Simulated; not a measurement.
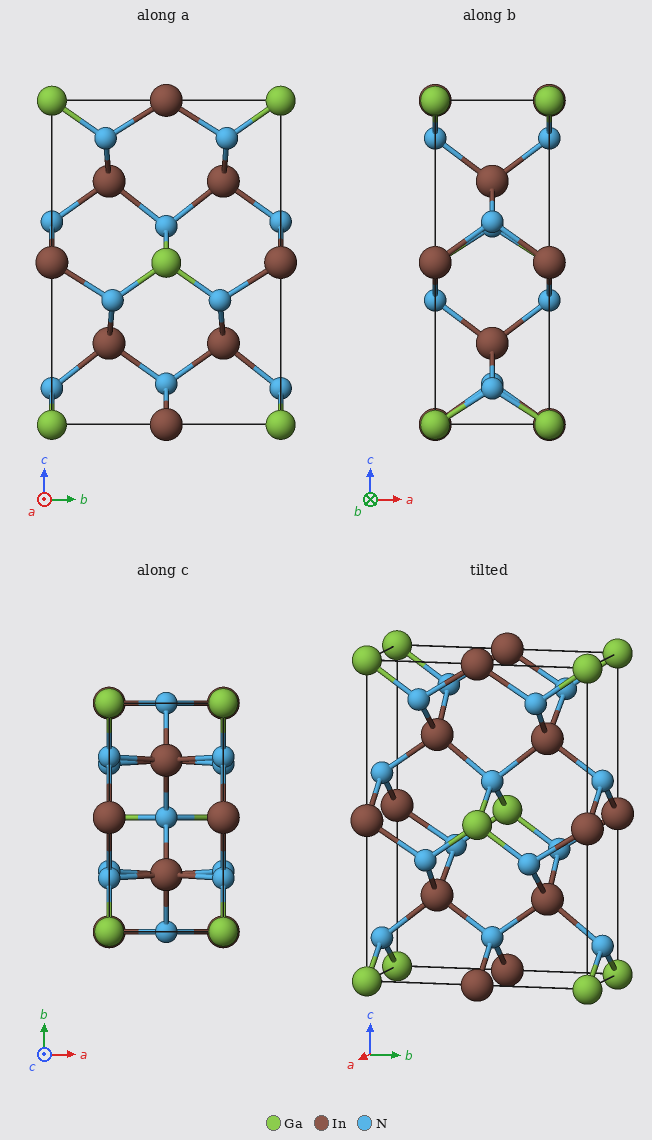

The figure gives a ball-and-stick picture of the atoms, viewed along the a axis, along the b axis, along the c axis and slightly off an axis. One conventional unit cell is outlined, and atoms on its boundary appear in each equivalent place.

Lattice parameters: a = 3.477 Å, b = 6.968 Å, c = 9.877 Å, α = 90.00°, β = 90.00°, γ = 90.00°. Put a along x and b in the xy plane.

Question: Set out the cell and atoms as a POSCAR file, with free fractional coordinates to two decimals.

Answer:
```
Ga In N
1.0
     3.477    0.000    0.000
     0.000    6.968    0.000
     0.000    0.000    9.877
Ga In N
2 6 8
Direct
  0.00 0.50 0.50
  0.00 0.00 0.00
  0.50 0.25 0.75
  0.50 0.75 0.75
  0.00 0.50 0.00
  0.50 0.75 0.25
  0.50 0.25 0.25
  0.00 0.00 0.50
  0.50 0.50 0.61
  0.00 0.23 0.88
  0.00 0.77 0.88
  0.50 0.50 0.13
  0.50 0.00 0.11
  0.00 0.73 0.38
  0.00 0.27 0.38
  0.50 0.00 0.63
```

The structure was taken from a structure type filled with these elements by a generator (whether the compound takes this form wasn't checked). The picture shows the end point of a geometry optimisation with DFT, PBE, plane waves, PAW.

Timing: the PBE relaxation behind this (8 atoms in its input) took 37 s on 4 threads of Intel Xeon Platinum 8259CL (Skylake/Cascade Lake), with a peak memory of 0.59 GiB. Launch command: `dft run input.yaml --threads 4 --pin off --max-ram 6451MiB --backend cpu --events-out ev --progress --plain --runs-dir out`. The host was shared, and the program was a development build.
